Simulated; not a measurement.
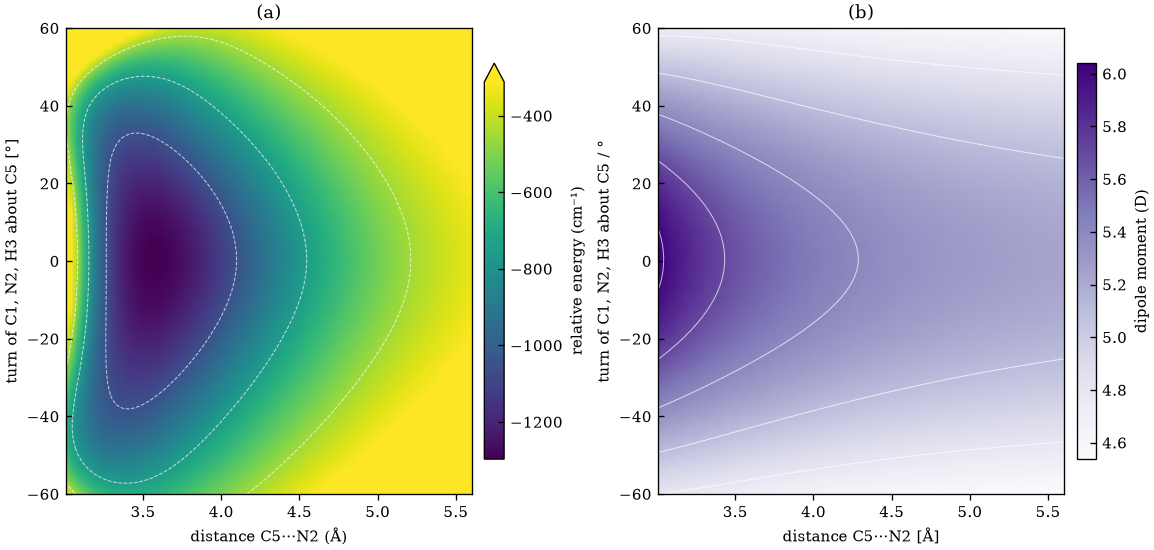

The pair CHN···CHF₃. 
- The turn is about an axis along (0.21, 0.98, −0.06) in the frame of the relaxed pair, normal to the line between the partners.
- First axis: distance C5···N2. Second axis: turn of C1, N2, H3 about C5.
- The scan uses a 15 × 15 grid.
- Points are written as (first, second).
- Energies: cm⁻¹, counted from the two partners far apart, frozen as in the relaxed pair, each in its own basis (no counterpoise correction).
- Level of theory: RHF/def2-SVPD.

Panel (a) is the energy; panel (b) is the computed dipole moment, in D.

The picture shows a smooth colour map with a few white contour lines, one colour for all values above the top of the scale. Between grid points the surface is interpolated.

### How does the dipole moment vary over the map, and what is it at the lowest grid point?

Leaving out the highest fifth of the energies, it runs from 4.61 D at (4.405 Å, −60.0°) to 5.97 D at (3.069 Å, 0.0°). At the lowest grid point, (3.619 Å, 0.0°), it is 5.61 D.

```
turn of C1, N2, H3 about C5 ↓, distance C5···N2 →  3.004  3.069  3.175  3.305  3.454  3.619  3.798  3.989  4.192  4.405  4.628  4.859  5.100  5.348  5.604
                                             60.0   4.73   4.74   4.74   4.73   4.72   4.71   4.69   4.67   4.65   4.63   4.62   4.60   4.59   4.58   4.57
                                             51.4   5.01   5.00   4.99   4.97   4.94   4.92   4.89   4.86   4.84   4.82   4.80   4.78   4.76   4.75   4.74
                                             42.9   5.26   5.24   5.21   5.18   5.14   5.11   5.07   5.04   5.01   4.98   4.96   4.93   4.92   4.90   4.88
                                             34.3   5.49   5.46   5.42   5.37   5.32   5.27   5.23   5.19   5.15   5.12   5.09   5.07   5.04   5.02   5.01
                                             25.7   5.71   5.66   5.60   5.54   5.47   5.41   5.36   5.31   5.27   5.23   5.20   5.17   5.15   5.12   5.11
                                             17.1   5.88   5.83   5.75   5.67   5.59   5.52   5.46   5.40   5.35   5.31   5.28   5.25   5.22   5.20   5.18
                                              8.6   6.00   5.94   5.85   5.75   5.66   5.59   5.52   5.46   5.41   5.36   5.32   5.29   5.26   5.24   5.22
                                              0.0   6.04   5.97   5.88   5.78   5.69   5.61   5.53   5.47   5.42   5.38   5.34   5.30   5.28   5.25   5.23
                                             −8.6   5.99   5.93   5.84   5.75   5.66   5.58   5.51   5.45   5.40   5.36   5.32   5.29   5.26   5.24   5.22
                                            −17.1   5.87   5.81   5.74   5.66   5.58   5.51   5.45   5.39   5.34   5.30   5.27   5.24   5.21   5.19   5.17
                                            −25.7   5.69   5.65   5.59   5.52   5.46   5.40   5.35   5.30   5.25   5.22   5.18   5.16   5.13   5.11   5.09
                                            −34.3   5.49   5.46   5.41   5.36   5.31   5.26   5.21   5.17   5.14   5.10   5.07   5.05   5.03   5.01   4.99
                                            −42.9   5.27   5.25   5.21   5.18   5.14   5.10   5.06   5.02   4.99   4.96   4.94   4.91   4.89   4.88   4.86
                                            −51.4   5.04   5.03   5.00   4.97   4.94   4.91   4.88   4.85   4.82   4.80   4.78   4.76   4.74   4.72   4.71
                                            −60.0   4.80   4.79   4.77   4.75   4.73   4.71   4.68   4.66   4.63   4.61   4.59   4.58   4.56   4.55   4.54
```

Timing: the run behind this (8 atoms in its input) needed 27 min on one thread of Arm Neoverse N1. Command: `dft run input.yaml --threads 1 --pin off --max-ram 2560MiB --backend cpu --events-out ev --progress --plain --runs-dir out`. The host was shared, so the time is rough. The program was a development build.
